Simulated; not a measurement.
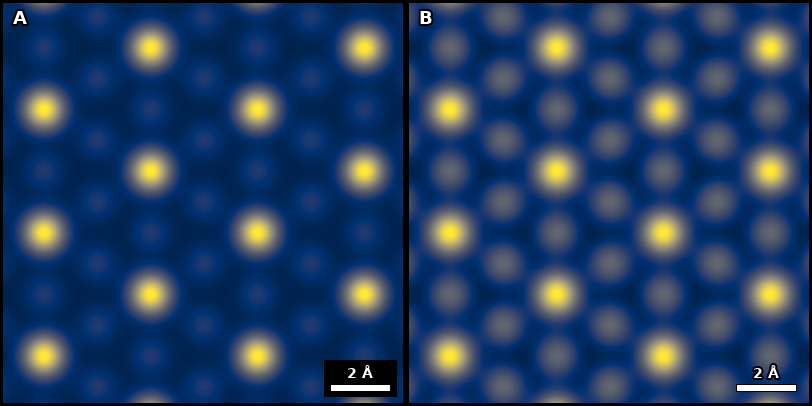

Two simulated images of the same area of InP3 (Im-3m, No. 229) along [111], with a probe of 1.15 Å. One is incoherent Z contrast (Z^1.6 per atom), the other the projected potential of neutral atoms blurred by the probe (iDPC-like, thin sample). Brightness is counted from the darkest point of the image. Model: the geometry given to an electronic-structure calculation, possibly off equilibrium; the starting structure was generated, so it need not be a known form of this composition.

### Which panel is which, and how can one tell?

A is the Z-contrast image and B the potential image. The columns of 1 P per repeat reach about 13 % of the brightest peak (1 In) in A but about 38 % in B, mainly since the potential grows much more slowly with atomic number.

Time and hardware: the PBE single point behind this (4 atoms in its input) needed 42 s of wall time on one thread of Arm Neoverse V1, with a peak memory of 0.4 GiB. The host was shared, so the time is rough. The program was a development build.
